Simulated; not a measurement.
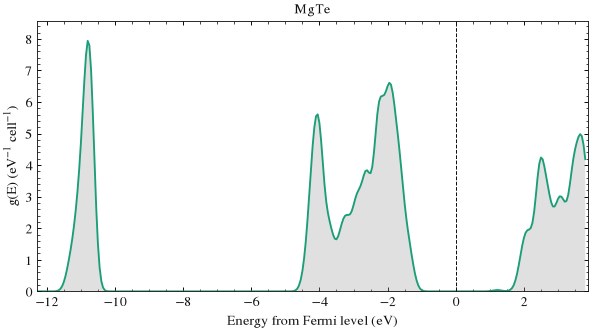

Density of states. Energies are counted from the Fermi level. The curve is built from the levels of the k mesh with Gaussians 0.3 eV wide, which also blur the band edges.

System: MgTe, space group P2_1, 4 atoms in the cell, wurtzite type, shear (xy) strain −0.5%.

```cif
data_structure
_symmetry_space_group_name_H-M 'P 1'
_symmetry_Int_Tables_number 1
_cell_length_a 4.5776
_cell_length_b 4.5876
_cell_length_c 7.4551
_cell_angle_alpha 90.000
_cell_angle_beta 90.000
_cell_angle_gamma 120.215
_cell_volume 135.29
loop_
_atom_site_label
_atom_site_type_symbol
_atom_site_fract_x
_atom_site_fract_y
_atom_site_fract_z
_atom_site_occupancy
Mg1 Mg 0.33320 0.66666 0.99939 1
Mg2 Mg 0.66680 0.33334 0.49939 1
Te1 Te 0.33464 0.66668 0.37561 1
Te2 Te 0.66536 0.33332 0.87561 1
```

Level of theory: DFT, PBE, plane waves, PAW, no spin polarisation, 6×6×4 k mesh, Fermi-Dirac smearing of 0.02 eV.

Q: Metal or insulator, going by the density of states?

A: There is a gap; over the k points computed it is 2.45 eV (direct among those points).

Q: How wide is the upper valence band?

A: The upper group of valence states starts about 3.2 eV under the valence-band top (which lies at −1.2 eV on this axis), with a gap beneath it; it holds about 12 electrons a cell.

Q: Where is the tallest peak of the filled states in the window?

A: Within the window shown, the tallest peak of the filled states lies 9.6 eV under the valence-band top, at about 7.9 states per eV and cell.

Spin-orbit coupling is left out, which matters for Te.

Timing: the PBE single point behind this (4 atoms in its input) needed 6.1 s on 4 threads of Intel Xeon at 2.7 GHz. The command was `dft run input.yaml --threads 4 --pin off --max-ram 4608MiB --backend cpu --events-out ev --progress --plain --runs-dir out`. The host was shared, so the time is rough. The program was a development build.
